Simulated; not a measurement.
## Two runs on C

System: C (2 atoms in the cell).
Method of the first run: DFT PBE, scalar-relativistic, plane waves, PAW, no spin polarisation.

The structure was made by a generator, so it may or may not be a known phase. Text and figures count atoms from 1; the logs count them from 0 in places.

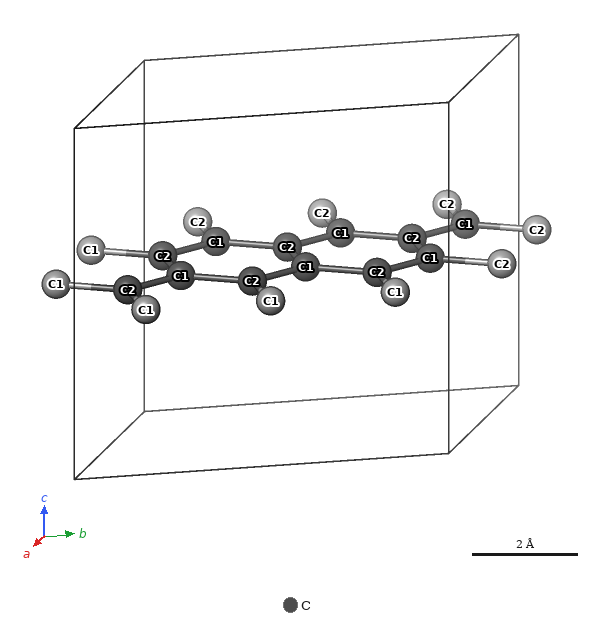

Fig. 1: The structure as given in the input (ball-and-stick view of the 2 × 3 repeat of the cell, with the vacuum cut short, seen slightly off an axis; neighbours outside the cell are drawn fainter; atoms are numbered from 1 in the order of the input). An atom can appear more than once, as a periodic image.

### Input, the first run
```yaml
crystal:
  lattice:
    - [2.4664109972, -2.899e-07, 0.0]
    - [-1.2332052476, 2.1359747247, 0.0]
    - [0.0, 0.0, 23.9071048]
  atoms:
    - { symbol: C, position: [0.3333333333, 0.6666666667, 0.3137142729] }
    - { symbol: C, position: [0.6666666667, 0.3333333333, 0.3137142729] }
  periodic: [true, true, false]
basis:
  ecutwfc: 420
kpoints:
  mp_grid: { grid: [24, 24, 1] }
hamiltonian:
  xc: pbe
scf:
  occupations: { method: fermi_dirac, width: 0.15 }
output:
  forces: true
  stress: true
  eigenvalues: true
  write_density: true
  write_potential: true
  elf: true
  volumetric_format: npy
relax:
  adjacent_minimum: "off"
  f_tol: 0.001
  max_steps: 60
  cell: { stress_2d_tol: 0.005 }
```

Command:
```bash
dft run input.yaml --threads 1 --pin off --max-ram 2560MiB --backend cpu --events-out ev --progress --plain --runs-dir out
```

Hardware: 1 thread of Intel Xeon @ 2.50GHz (Skylake/Cascade Lake), 189 GiB of memory available, shared host.

### Output, shortened to warnings, some set-up lines, iterations and results (the first run)
```
WARN: The output density's exchange-correlation potential varies sharply where the density is thin. Do not read a vacuum level from v_tot or v_xc, or from such a field of the output density. On a cell that repeats whose density bears no net charge and no dipole along the vacuum's axis use v_es (v_loc + v_h of the components); under efield.dipole_correction with no amplitude use v_es + v_field, …
Basis set: ecut = 420 eV, 2365 PW (Γ), exchange–correlation on 36×36×320 points (8 copies of the dense FFT grid, shifted against one another)
Symmetry: 24 space group operations
k-points: 61 of 576
Initial density: superposition of atomic densities (neutral atoms: chi_scale 0, normalization atom), corrected by the library's trained network
[...]
SCF iter   1: F=—  HF=-501.886281 eV  |F-HF|=—  |Δ(HF+E_count)|=         —  Δρ=1.60e-3  dr2=2.82e-3  ethr=1.77e-3  ⟨swp⟩=7.6  Hψ=4548  notcnv=0
SCF iter   2: F=—  HF=-501.886200 eV  |F-HF|=—  |Δ(HF+E_count)|=   8.07e-5  Δρ=9.24e-4  dr2=1.19e-3  ethr=3.52e-5  ⟨swp⟩=2.3  Hψ=1190  notcnv=0
SCF iter   3: F=—  HF=-501.886100 eV  |F-HF|=—  |Δ(HF+E_count)|=   1.00e-4  Δρ=2.51e-4  dr2=5.90e-5  ethr=1.49e-5  ⟨swp⟩=2.3  Hψ=1004  notcnv=0
SCF iter   4: F=—  HF=-501.886128 eV  |F-HF|=—  |Δ(HF+E_count)|=   2.78e-5  Δρ=5.50e-5  dr2=4.21e-6  ethr=7.37e-7  ⟨swp⟩=3.4  Hψ=1013  notcnv=0
SCF iter   5: F=—  HF=-501.886138 eV  |F-HF|=—  |Δ(HF+E_count)|=   9.61e-6  Δρ=2.06e-5  dr2=4.83e-7  ethr=5.26e-8  ⟨swp⟩=2.8  Hψ=822  notcnv=0
[... 16 lines ...]
SCF iter   2: F=—  HF=-501.886143 eV  |F-HF|=—  |Δ(HF+E_count)|=   1.28e-5  Δρ=1.95e-7  dr2=1.14e-11  ethr=6.70e-13 (applied; sched 1.00e-12)  ⟨swp⟩=5.6  Hψ=1493  notcnv=0
SCF iter   3: F=—  HF=-501.886143 eV  |F-HF|=—  |Δ(HF+E_count)|=  1.96e-11  Δρ=8.80e-8  dr2=2.19e-12  ethr=1.42e-13 (applied; sched 1.00e-12)  ⟨swp⟩=2.3  Hψ=733  notcnv=0
SCF iter   4: F=-501.886143 eV  HF=-501.886143 eV  |F-HF|=2.73e-12  |Δ(HF+E_count)|=  6.20e-12  Δρ=2.39e-9  dr2=6.74e-15  ethr=1.00e-12  ⟨swp⟩=7.4  Hψ=3341  notcnv=0
SCF 4 converged in 4 iterations: F = -501.886143 eV  dr2 = 6.74e-15
relax step   4: F+E_penalty+E_count = -501.88614319 eV  Δ(F+E_penalty+E_count) = -8.082e-6 eV  max|allowed force component| = 2.961e-16 eV/Å  Δτ_max = 0.0000 Å  P = +0.000 …
basis re-selected at this cell: Δ(F+E_penalty+E_count) = -8.082e-6 eV, ΔP = +0.000 N/m vs the last step (what re-selecting the basis moved, of the pressure what is left beyond the Pulay correction that the steps carried, after the strain that the cell walked since its last selection, with what the …
[...]
```

The input of the second run differs as follows (lines with − go, lines with + come):
```diff
-    - { symbol: C, position: [0.3333333333, 0.6666666667, 0.3137142729] }
-    - { symbol: C, position: [0.6666666667, 0.3333333333, 0.3137142729] }
+    - { symbol: C, position: [0.3333333333, 0.6666666667, 0.3137142729], spin: 3.0 }
+    - { symbol: C, position: [0.6666666667, 0.3333333333, 0.3137142729], spin: 1.0 }
+  ecutrho_ratio: 6
+  eigensolver: { kind: davidson }
-  write_density: true
-  write_potential: true
-  elf: true
-  volumetric_format: npy
+magnetization:
+  spin_polarized: true
```

How does the second run compare with the first run?

The energy is the same within 0.01 meV per atom. With spin allowed, the absolute moment of the cell comes to 0.00 μB. The SCF takes 30 iterations over all geometry steps against 18. On the same kind of shared host the second run took about 3.6 times as long.

### Output, shortened to warnings, some set-up lines, iterations and results (the second run)
```
WARN: the starting moments were not kept: the SCF closed with an absolute magnetisation of 4.8e-7 μB, where they sum to 4 μB in size (2 sites). That is at most 0.1 of that sum. Measured as dr2_m measures the in/out step, that magnetisation stands 1.2e-13 eV from none, at or under the dr2_threshold of 1.0e-7 eV: it is no larger than a step whose dr2_m would equal this threshold. The system may …
Basis set: ecut = 420 eV, 2365 PW (Γ), exchange–correlation on 48×48×400 points (8 copies of the dense FFT grid, shifted against one another)
Symmetry: 12 space group operations
k-points: 61 of 576 (time reversal used)
Initial density: superposition of atomic densities (neutral atoms: chi_scale 0, normalization atom)
[...]
SCF iter   1: F=—  HF=-499.520831 eV  |F-HF|=—  |Δ(HF+E_count)|=         —  Δρ=7.37e-2 (↑5.10e-2 ↓7.37e-2)  dr2=2.80e0  dr2_m=3.94e0  M=0.168 μB ∫|m|=0.482 μB  β_m=0.30  …
SCF iter   2: F=—  HF=-500.509701 eV  |F-HF|=—  |Δ(HF+E_count)|=   9.89e-1  Δρ=5.18e-2 (↑3.72e-2 ↓5.18e-2)  dr2=1.15e0  dr2_m=2.06e0  M=0.077 μB ∫|m|=0.427 μB  β_m=0.30  …
SCF iter   3: F=—  HF=-500.957687 eV  |F-HF|=—  |Δ(HF+E_count)|=   4.48e-1  Δρ=3.05e-2 (↑3.05e-2 ↓3.00e-2)  dr2=9.14e-3  dr2_m=1.05e0  M=0.038 μB ∫|m|=0.351 μB  β_m=0.30  …
SCF iter   4: F=—  HF=-501.411507 eV  |F-HF|=—  |Δ(HF+E_count)|=   4.54e-1  Δρ=2.18e-2 (↑2.15e-2 ↓2.18e-2)  dr2=4.01e-3  dr2_m=5.40e-1  M=0.018 μB ∫|m|=0.302 μB  β_m=0.30  …
SCF iter   5: F=—  HF=-501.642131 eV  |F-HF|=—  |Δ(HF+E_count)|=   2.31e-1  Δρ=1.55e-2 (↑1.55e-2 ↓1.55e-2)  dr2=1.58e-4  dr2_m=2.78e-1  M=0.010 μB ∫|m|=0.258 μB  β_m=0.30  …
[... 28 lines ...]
SCF iter   4: F=—  HF=-501.886152 eV  |F-HF|=—  |Δ(HF+E_count)|=  1.08e-11  Δρ=1.70e-8 (↑1.70e-8 ↓1.43e-8)  dr2=6.48e-13  dr2_m=1.67e-14  M=0.000 μB ∫|m|=0.000 μB  β_m=0.80  …
SCF iter   5: F=—  HF=-501.886152 eV  |F-HF|=—  |Δ(HF+E_count)|=  7.28e-12  Δρ=9.99e-9 (↑9.99e-9 ↓9.06e-9)  dr2=2.09e-13  dr2_m=1.04e-15  M=0.000 μB ∫|m|=0.000 μB  β_m=0.74  …
SCF iter   6: F=-501.886152 eV  HF=-501.886152 eV  |F-HF|=1.48e-12  |Δ(HF+E_count)|=  4.55e-13  Δρ=8.39e-9 (↑8.39e-9 ↓8.07e-9)  dr2=1.49e-13  dr2_m=5.28e-16  M=0.000 μB …
SCF 4 converged in 6 iterations: F = -501.886152 eV  dr2 = 1.49e-13
relax step   4: F+E_penalty+E_count = -501.88615180 eV  Δ(F+E_penalty+E_count) = -8.082e-6 eV  max|allowed force component| = 3.701e-16 eV/Å  Δτ_max = 0.0000 Å  P = +0.000 …
basis re-selected at this cell: Δ(F+E_penalty+E_count) = -8.082e-6 eV, ΔP = +0.000 N/m vs the last step (what re-selecting the basis moved, of the pressure what is left beyond the Pulay correction that the steps carried, after the strain that the cell walked since its last selection, with what the …
SCF converged after 6 iterations
Magnetization: 0.0000 μB (4.0000 up, 4.0000 down)
Absolute magnetization: 0.0000 μB (∫|ρ↑−ρ↓|, with the PAW one-centre terms)
Spin contamination: 0.0000 ħ² per cell (⟨S²⟩ above its minimum at these occupations)
Per-site moments (μB) at R_I (Å): [(1.497934836258105e-8, 0.5874132806385608), (-1.0313946296431005e-8, 0.5874132806385608)]
Free energy (F): -501.886152 eV
Harris-Foulkes:  -501.886152 eV  (|F-HF|=1.48e-12)
Internal energy: -501.883804 eV  (E = F + TS)
E sigma→0 (E₀):  -501.884978 eV
Entropy (-TS):   -0.002347 eV (-1.174 meV/atom)
Fermi energy:    -4.249039 eV
--- Per-component energies (eV) ---
  E_band       = -107.154723
  E_kinetic    = 181.601845
  E_local      = -6169.479040  (includes V_loc(G=0)·N_el)
  E_nonlocal   = 54.567576
  E_hartree    = 2979.240464
  E_xc         = -95.913642
  E_vxc        = -118.731954  (∫ρ·V_xc dr)
  E_paw        = -198.677239  (= ΣΔE_a)
  E_vpaw       = -13.594087  (= ΣTr[D̂ρ^β])
  E_aug_tail   = 0.000002  (compensation charges beyond the density's cutoff)
  E_ewald      = 2746.776229
  E_smearing   = -0.002347  (= −TS)
  E_closure    = 0.000000  (closes the sum)
  Σ components = -501.886152   (vs F -501.886152, Δ=0.00e0)
--- Forces (eV/Å), atoms counted from 1 ---
  atom   1  C      0.00000000    -0.00000000     0.00000000
  atom   2  C     -0.00000000     0.00000000     0.00000000
  max |Σ_I F_I| component: 4.44e-16 eV/Å
--- 2D stress c σ (N/m, compression-positive) ---
        0.000128      -0.000000       0.000000
       -0.000000       0.000128       0.000000
        0.000000       0.000000       0.000000
  P = ½ c Tr σ = 0.0001 N/m
  ° read free of the cell's end (the report's vacuum.weakly_bound_levels)
--- Relaxed structure (3 steps of the walk, 3 accepted, 1 SCFs on fresh bases) ---
  F+E_penalty+E_count = -501.88615180 eV   max|allowed force component| = 3.701e-16 eV/Å   (the final SCF, on the basis selected at the relaxed cell)
  cell:  # Å, volume = 125.9559 Å³
    - [2.466496114198051, -2.898749209484338e-7, 0.0]
[...]
```

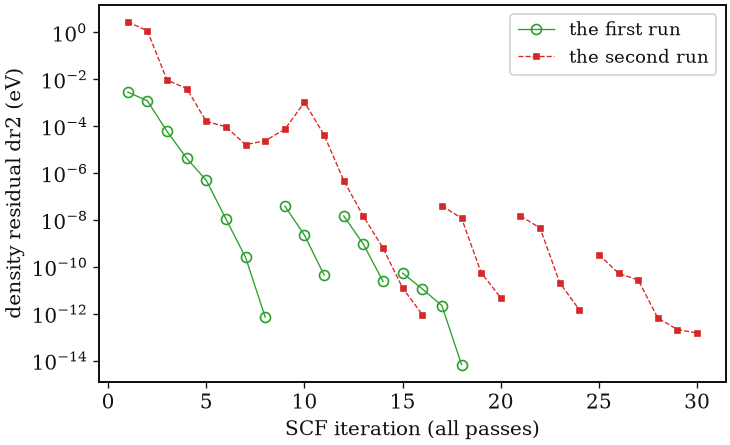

Fig. 2: Convergence of the two runs: density residual dr2 against the SCF iteration. A break in a curve parts two SCF passes. The first run takes 18 iterations in all, and the second run takes 30.

### The two runs side by side

| quantity | the first run | the second run |
| --- | --- | --- |
| outcome | converged | converged |
| free energy per atom (eV) | −250.9431 | −250.9431 |
| energy per atom, smearing taken to zero (eV) | −250.9425 | −250.9425 |
| gap on the mesh (eV) | 0.00 | 0.00 |
| largest force (eV/Å) | 0.000 | 0.000 |
| SCF iterations | 18 | 30 |
| irreducible k-points | 61 | 61 |
| net moment of the cell (μB) | – | 0.00 |
| absolute moment of the cell (μB) | – | 0.00 |
| wall time (shared host) | 42 s | 2.6 min |

For the first run: Warnings: the exchange-correlation potential is rough where the density is thin. For the second run: Warnings: starting moments were lost or changed.
